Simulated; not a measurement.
**Run report: Mo, single-point calculation (part 2 of 2)**

Mo (slab, 5 atoms in the cell); DFT, LDA, all-electron LAPW, scalar-relativistic, no spin polarisation; 13×13×1 k-mesh, Fermi–Dirac smearing of 0.05 eV.

Geometry of the input (Å; fractional positions):
```
2.6943  0.0000  0.0000
-0.8981  2.5402  0.0000
0.0000  0.0000  24.7996
Mo 0.0000  0.0000  0.3226
Mo 0.5000  0.5000  0.4113
Mo 0.0000  0.0000  0.5000
Mo 0.5000  0.5000  0.5887
Mo 0.0000  0.0000  0.6774
```

**Output, continued**
```
  k-point 2: bands = ["-367.2370", "-367.2370", "-367.2339", "-367.2339", "-367.2277", "-367.2277", "-367.1861", "-367.1772", "-367.1670", "-367.0878", "-367.0878", "-367.0757", "-367.0757", "-367.0583", "-367.0583", "-209.8149", "-209.8149", "-209.8127", "-209.8127", "-209.7853", "-209.7853", "-209.7805", "-209.7805", "-209.7794", "-209.7794", "-209.7590", "-209.7574", "-209.7335", "-209.7232", "-209.7173", "-209.6552", "-209.6552", "-209.6417", "-209.6417", "-209.6339", "-209.6339", "-209.6209", "-209.6209", "-209.6079", "-209.6079", "-53.0666", "-52.9987", "-52.8717", "-52.7349", "-52.7306", "-27.7136", "-27.4683", "-27.1575", "-26.9338", "-26.8396", "-26.7085", "-26.5782", "-26.5621", "-26.5000", "-26.4898", "-26.4536", "-26.3980", "-26.3717", "-26.2108", "-26.2075", "1.7636", "2.6245", "3.2740", "3.6450", "3.7466", "4.7660", "5.1431", "5.7170", "5.8403", "5.9586", "6.2553", "6.2867", "6.4380", "7.1008", "7.4322", "7.5399", "7.9405", "8.7457", "8.9487", "9.0159", "9.2956", "9.4365", "9.6644", "9.7836", "10.0179", "10.2707", "10.5966", "10.5985", "10.8820", "12.1957"]
  k-point 48: bands = ["-367.2370", "-367.2370", "-367.2339", "-367.2339", "-367.2277", "-367.2277", "-367.1861", "-367.1772", "-367.1670", "-367.0878", "-367.0878", "-367.0757", "-367.0757", "-367.0583", "-367.0583", "-209.8149", "-209.8149", "-209.8127", "-209.8127", "-209.7853", "-209.7853", "-209.7805", "-209.7805", "-209.7794", "-209.7794", "-209.7590", "-209.7574", "-209.7334", "-209.7232", "-209.7173", "-209.6552", "-209.6552", "-209.6417", "-209.6417", "-209.6339", "-209.6339", "-209.6209", "-209.6209", "-209.6079", "-209.6079", "-52.8168", "-52.7647", "-52.6582", "-52.5178", "-52.5160", "-27.8929", "-27.7667", "-27.5706", "-27.3998", "-27.3829", "-27.3772", "-27.3391", "-27.2344", "-27.1141", "-27.0016", "-26.8030", "-26.8008", "-26.7799", "-26.5513", "-26.3966", "2.5427", "2.6449", "2.7831", "3.1092", "3.5669", "3.6258", "3.8270", "4.8569", "4.9518", "5.9741", "6.6817", "7.6360", "8.5400", "8.6261", "8.9104", "9.4010", "9.5756", "9.8789", "10.5766", "11.3318", "11.4073", "12.0507", "12.3075", "12.6104", "12.8582", "12.9140", "12.9232", "14.7194", "15.7648", "16.2217"]
--- Löwdin populations: 5 sites ---
  site symbol       q [e]
     0     Mo     41.9716
     1     Mo     41.8992
     2     Mo     41.9315
     3     Mo     41.8992
     4     Mo     41.9716
  spilling = 0.001556 (of n_electrons = 210.000000)
```

**File dos.tsv**
```
# E-E_F[eV]	g_bin_mean(E)[states/eV]	N(E)
# format = dft-dos/2
# fermi_ev = 8.088396
# fermi_mp_grid = 13 13 1
# fermi_mp_shift = 0 0 0
# tetrahedron_fermi_ev = 8.090728
# g_bin_mean(E): the states in a bin one row spacing wide, centred on E, divided by that spacing. States that the method places at a single energy (under output.dos.method: tetrahedron, those of a tetrahedron whose four corners have one energy) are counted whole in the row whose bin holds that energy (on the edge of two bins, in the lower row). The sum of g_bin_mean over a run of rows, times the row spacing, is the number of states from half a spacing under the first of them to half a spacing over the last (a plain sum, not the trapezoid rule).
-14.000000	0.000000e0	1.200000e2
-13.800000	0.000000e0	1.200000e2
-13.600000	0.000000e0	1.200000e2
-13.400000	0.000000e0	1.200000e2
-13.200000	0.000000e0	1.200000e2
-13.000000	0.000000e0	1.200000e2
-12.800000	0.000000e0	1.200000e2
-12.600000	0.000000e0	1.200000e2
-12.400000	0.000000e0	1.200000e2
-12.200000	0.000000e0	1.200000e2
-12.000000	0.000000e0	1.200000e2
-11.800000	0.000000e0	1.200000e2
-11.600000	0.000000e0	1.200000e2
-11.400000	0.000000e0	1.200000e2
-11.200000	0.000000e0	1.200000e2
-11.000000	0.000000e0	1.200000e2
-10.800000	0.000000e0	1.200000e2
-10.600000	0.000000e0	1.200000e2
-10.400000	0.000000e0	1.200000e2
-10.200000	0.000000e0	1.200000e2
-10.000000	0.000000e0	1.200000e2
-9.800000	0.000000e0	1.200000e2
-9.600000	0.000000e0	1.200000e2
-9.400000	0.000000e0	1.200000e2
-9.200000	0.000000e0	1.200000e2
-9.000000	0.000000e0	1.200000e2
-8.800000	0.000000e0	1.200000e2
-8.600000	0.000000e0	1.200000e2
-8.400000	0.000000e0	1.200000e2
-8.200000	0.000000e0	1.200000e2
-8.000000	0.000000e0	1.200000e2
-7.800000	0.000000e0	1.200000e2
-7.600000	0.000000e0	1.200000e2
-7.400000	0.000000e0	1.200000e2
-7.200000	0.000000e0	1.200000e2
-7.000000	9.745823e-2	1.200028e2
-6.800000	2.157707e-1	1.200434e2
-6.600000	2.143927e-1	1.200834e2
-6.400000	2.357502e-1	1.201289e2
-6.200000	2.422875e-1	1.201764e2
-6.000000	4.420690e-1	1.202376e2
-5.800000	5.071874e-1	1.203390e2
-5.600000	6.401678e-1	1.204468e2
-5.400000	1.412764e0	1.206380e2
-5.200000	3.349011e0	1.210959e2
-5.000000	4.471158e0	1.218881e2
-4.800000	4.351351e0	1.228283e2
-4.600000	5.123411e0	1.236814e2
-4.400000	6.472056e0	1.249178e2
-4.200000	6.015534e0	1.261323e2
-4.000000	7.258938e0	1.275120e2
-3.800000	6.500240e0	1.289731e2
-3.600000	3.699984e0	1.298800e2
-3.400000	6.028249e0	1.308007e2
-3.200000	6.372651e0	1.320470e2
-3.000000	9.935696e0	1.338028e2
-2.800000	7.537261e0	1.355188e2
-2.600000	6.194454e0	1.368537e2
-2.400000	5.490470e0	1.380763e2
-2.200000	4.971417e0	1.390147e2
-2.000000	5.195069e0	1.400515e2
-1.800000	6.651988e0	1.412232e2
-1.600000	8.002634e0	1.427790e2
-1.400000	5.983429e0	1.441670e2
-1.200000	5.165720e0	1.452599e2
-1.000000	4.259762e0	1.462130e2
-0.800000	3.577248e0	1.469890e2
-0.600000	3.929922e0	1.477001e2
-0.400000	3.847584e0	1.485241e2
-0.200000	3.542545e0	1.492217e2
0.000000	4.287182e0	1.499905e2
0.200000	5.285485e0	1.509635e2
0.400000	5.490158e0	1.520445e2
0.600000	6.060295e0	1.531751e2
0.800000	6.324044e0	1.544288e2
1.000000	6.813054e0	1.557215e2
1.200000	6.574734e0	1.570833e2
1.400000	7.253989e0	1.584317e2
1.600000	7.423382e0	1.599266e2
1.800000	8.029986e0	1.614205e2
2.000000	9.205711e0	1.633607e2
2.200000	6.592361e0	1.647283e2
2.400000	8.484058e0	1.662898e2
2.600000	7.396467e0	1.680032e2
2.800000	5.320636e0	1.692202e2
3.000000	4.004817e0	1.700924e2
3.200000	3.969598e0	1.708857e2
3.400000	3.945823e0	1.716852e2
3.600000	4.274934e0	1.725015e2
3.800000	4.107131e0	1.733708e2
4.000000	2.388887e0	1.740317e2
4.200000	1.847456e0	1.744256e2
4.400000	1.686161e0	1.747760e2
4.600000	1.536157e0	1.750952e2
4.800000	1.526674e0	1.753990e2
5.000000	1.571911e0	1.757100e2
5.200000	1.692178e0	1.760251e2
5.400000	1.776001e0	1.763891e2
5.600000	1.515299e0	1.767175e2
5.800000	1.358224e0	1.770014e2
6.000000	1.298218e0	1.772671e2
6.200000	1.263728e0	1.775214e2
6.400000	1.349222e0	1.777773e2
6.600000	1.664106e0	1.780975e2
6.800000	1.306630e0	1.783872e2
7.000000	1.129271e0	1.786271e2
7.200000	9.989791e-1	1.788427e2
7.400000	8.143746e-1	1.790229e2
7.600000	7.002211e-1	1.791728e2
7.800000	6.574304e-1	1.793068e2
8.000000	6.592287e-1	1.794381e2
```

**File populations.tsv**
```
# site	symbol	l	j	q
# orbitals = lowdin
# n_electrons = 210.000000
# spilling = 0.001556
# projection_atom_Mo: 1s2 2s2 2p6 3s2 3p6 3d10 4s2 4p6 4d5 5s1
0	Mo	0_1S	-	1.999995
0	Mo	0_2S	-	1.999837
0	Mo	0_3S	-	1.997116
0	Mo	0_4S	-	1.951534
0	Mo	0_5S	-	0.805999
0	Mo	1_2P	-	5.999997
0	Mo	1_3P	-	5.999886
0	Mo	1_4P	-	5.983056
0	Mo	2_3D	-	9.999965
0	Mo	2_4D	-	5.234258
1	Mo	0_1S	-	1.999994
1	Mo	0_2S	-	1.999785
1	Mo	0_3S	-	1.996180
1	Mo	0_4S	-	1.936313
1	Mo	0_5S	-	0.750042
1	Mo	1_2P	-	5.999998
1	Mo	1_3P	-	5.999896
1	Mo	1_4P	-	5.985826
1	Mo	2_3D	-	9.999958
1	Mo	2_4D	-	5.231197
2	Mo	0_1S	-	1.999994
2	Mo	0_2S	-	1.999783
2	Mo	0_3S	-	1.996141
2	Mo	0_4S	-	1.935794
2	Mo	0_5S	-	0.756189
2	Mo	1_2P	-	5.999998
2	Mo	1_3P	-	5.999894
2	Mo	1_4P	-	5.985263
2	Mo	2_3D	-	9.999958
2	Mo	2_4D	-	5.258495
3	Mo	0_1S	-	1.999994
3	Mo	0_2S	-	1.999785
3	Mo	0_3S	-	1.996180
3	Mo	0_4S	-	1.936313
3	Mo	0_5S	-	0.750043
3	Mo	1_2P	-	5.999998
3	Mo	1_3P	-	5.999896
3	Mo	1_4P	-	5.985826
3	Mo	2_3D	-	9.999958
3	Mo	2_4D	-	5.231197
4	Mo	0_1S	-	1.999995
4	Mo	0_2S	-	1.999837
4	Mo	0_3S	-	1.997116
4	Mo	0_4S	-	1.951534
4	Mo	0_5S	-	0.805999
4	Mo	1_2P	-	5.999997
4	Mo	1_3P	-	5.999886
4	Mo	1_4P	-	5.983056
4	Mo	2_3D	-	9.999965
4	Mo	2_4D	-	5.234258
```

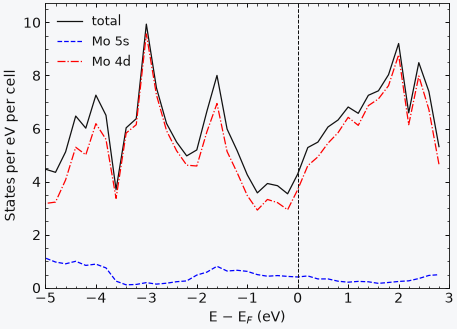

*Density of states (projected on atomic shells), with energies from the Fermi level.*

There are states at the Fermi level: a metal at this level of theory.

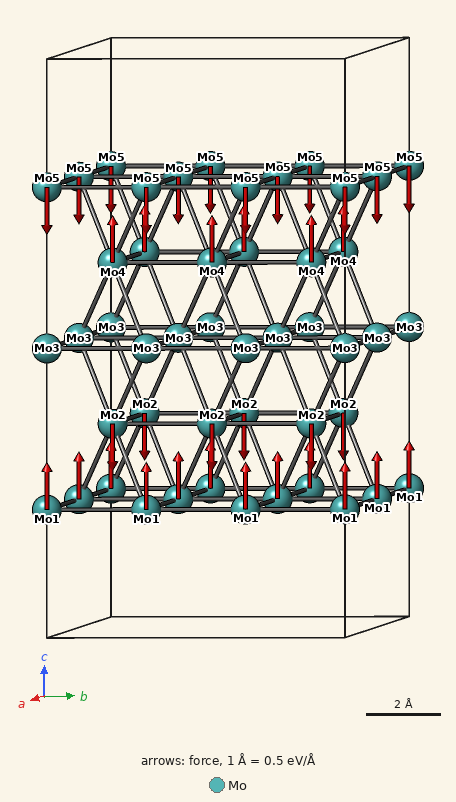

*Forces on the atoms as red arrows (ball-and-stick view of the 2 × 3 repeat of the cell, with the vacuum cut short, seen slightly off an axis; atoms are numbered from 1 in the order of the input).*

The largest act on Mo1, Mo5 (0.66 eV/Å); Mo2, Mo4 (0.65 eV/Å). The geometry is not a stationary point of this energy.

**Results in brief**

| quantity | value |
| --- | --- |
| outcome | converged |
| electrons in bands | 150 |
| free energy | −550321.2936 eV |
| Fermi energy | 8.088 eV |
| electronic character | metal |
| largest force (length of the vector) | 0.656 eV/Å |
| hardware | 2 threads of Arm Neoverse V1, 24 GiB of memory available, shared host |
| wall time | 4.4 min (CPU time 8.7 min) |
| peak memory | 1.2 GiB |
